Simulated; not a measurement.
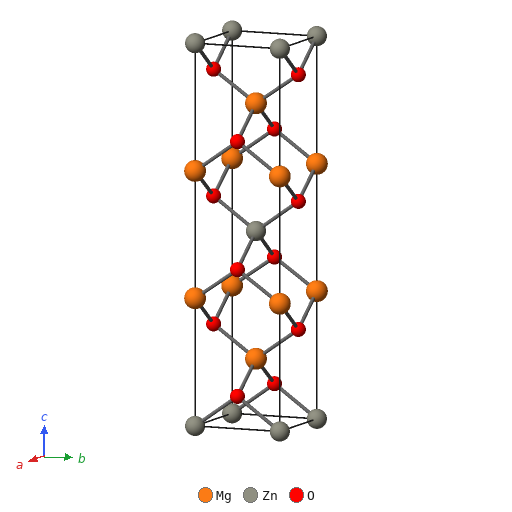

System: Mg₂ZnO₃, space group I-4m2 (No. 119) (cell built by us, not taken from a database). The picture shows the conventional cell.

Starting cell:
```cif
data_structure
_symmetry_space_group_name_H-M 'P 1'
_symmetry_Int_Tables_number 1
_cell_length_a 7.2345
_cell_length_b 7.2345
_cell_length_c 7.2345
_cell_angle_alpha 153.833
_cell_angle_beta 153.833
_cell_angle_gamma 37.342
_cell_volume 73.53
loop_
_atom_site_label
_atom_site_type_symbol
_atom_site_fract_x
_atom_site_fract_y
_atom_site_fract_z
_atom_site_occupancy
Mg1 Mg 0.66629 0.66629 0.00000 1
Mg2 Mg 0.33371 0.33371 0.00000 1
Zn1 Zn 0.00000 0.00000 0.00000 1
O1 O 0.58451 0.08451 0.50000 1
O2 O 0.25000 0.75000 0.50000 1
O3 O 0.91549 0.41549 0.50000 1
```

Method: harmonic phonon frequencies at the zone centre with atoms at rest in the given cell, without the long-range term of polar modes, the three translations left out, imaginary frequencies are negative; plane waves with PAW datasets, Γ-centred k mesh. Level: PBE, no spin polarisation.

```json
{"setting": "wave cutoff", "value": "420 eV"}
{"setting": "k mesh", "value": "12×12×12"}
{"setting": "occupations", "value": "fixed"}
{"setting": "pressure", "value": "0 GPa"}
{"setting": "phonon method", "value": "linear response"}
```

What does the calculation give for the zone-centre optical phonon frequencies (the three acoustic modes are left out)?

No frequency is imaginary, so the structure is stable to these displacements (zone-boundary modes weren't tested here). The highest mode lies at 586.6 cm⁻¹ (without the field of polar modes). The optical modes lie at 148.4 (×2), 214.3 (×2), 247.2, 338.1, 391.7 (×2), 440.7, 480.0 (×2), 515.0 (×2), 546.8, 586.6 cm⁻¹.

```json
{"frequency (cm⁻¹)": "148.4"}
{"frequency (cm⁻¹)": "148.4"}
{"frequency (cm⁻¹)": "214.3"}
{"frequency (cm⁻¹)": "214.3"}
{"frequency (cm⁻¹)": "247.2"}
{"frequency (cm⁻¹)": "338.1"}
{"frequency (cm⁻¹)": "391.7"}
{"frequency (cm⁻¹)": "391.7"}
{"frequency (cm⁻¹)": "440.7"}
{"frequency (cm⁻¹)": "480.0"}
{"frequency (cm⁻¹)": "480.0"}
{"frequency (cm⁻¹)": "515.0"}
{"frequency (cm⁻¹)": "515.0"}
{"frequency (cm⁻¹)": "546.8"}
{"frequency (cm⁻¹)": "586.6"}
```

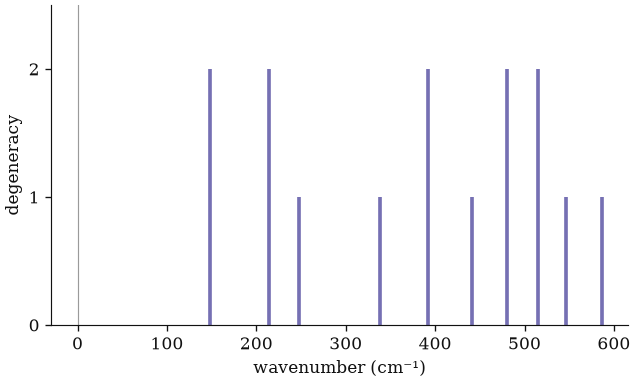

Cost: the PBE phonon run behind this took 30 min on 4 threads of Intel Xeon Platinum 8488C (Sapphire Rapids), with a peak memory of 6.5 GiB. Launch command: `dft run input.yaml --threads 4 --pin off --max-ram 8192MiB --backend cpu --events-out ev --progress --plain --runs-dir out`. The host was shared, so the time is rough. The program was a development build.
